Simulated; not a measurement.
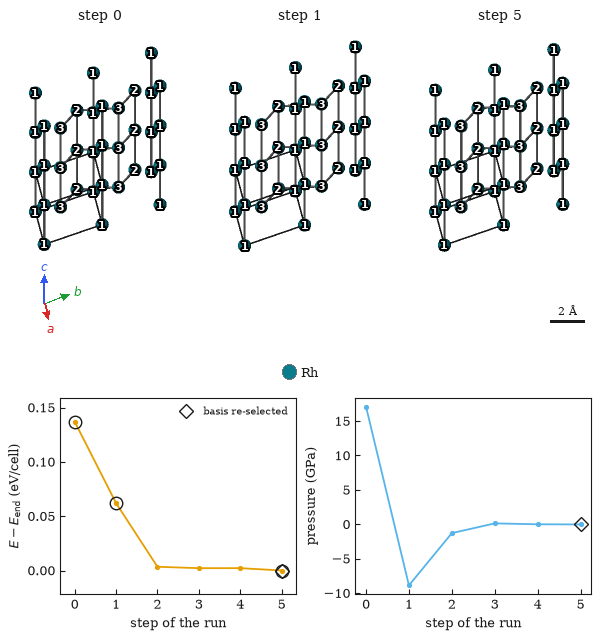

Frames of a relaxation of solid Rh (a generated structure, set up in P6/mmm), marked on the history of the run. Style: ball-and-stick. Shown: the cell of the calculation, repeated 1 × 2 × 3 with one cell outlined, from a free direction.

Phase: omega (AlB2-type).

All numbers below come from DFT, revPBE, plane waves (420 eV) with PAW, scalar-relativistic. Settings: plane-wave cutoff 420 eV; k-point mesh 9 × 9 × 12; occupations fermi dirac; smearing width 0.1 eV; no spin polarisation; cell and atoms relaxed; force threshold 0.01 eV/Å; at most 60 steps.

### What happens along the run?

Over 4 accepted moves (5 points after the start) the energy falls by 0.137 eV per cell of the calculation. All forces vanish by symmetry, so only the cell relaxes. The pressure goes from 17.08 to −0.02 GPa. The SCF was repeated once at an unchanged geometry on a basis and grid sized afresh for the cell, which shifted the energy by 2.2 meV per cell of the calculation at most. No atom moves by more than 0.005 Å relative to the cell. The volume changes by +6.7 %, with a = b 4.267 → 4.358 Å (+2.1 %), c 2.616 → 2.675 Å (+2.3 %). Some distances before and after: Rh1–Rh2 2.789 → 2.850 Å, Rh1–Rh1 2.616 → 2.675 Å, Rh2–Rh3 2.464 → 2.516 Å. The space group stays P6/mmm (No. 191). Energy changes below include the shifts from bases selected anew. From step 0 to 1: volume +11.5 %, energy −75.0 meV per cell of the calculation. From step 1 to 5: volume −4.4 %, energy −62.0 meV per cell of the calculation.

| step | E − E(0), meV/atom | pressure, GPa | volume, Å³/atom | note |
| --- | --- | --- | --- | --- |
| 0 | 0.00 | 17.08 | 13.752 |  |
| 1 | -25.01 | -8.88 | 15.338 |  |
| 2 | -44.55 | -1.28 | 14.756 |  |
| 3 | -44.98 | 0.13 | 14.661 |  |
| 4 | -44.97 | 0.00 | 14.669 |  |
| 5 | -45.69 | -0.02 | 14.669 | same geometry, new basis |

Timing: the revPBE relaxation behind this (3 atoms in its input) took 7 s of wall time on 2 threads of Intel Xeon 6975P-C (Granite Rapids). The host was shared, so the time is rough. The program was a development build.
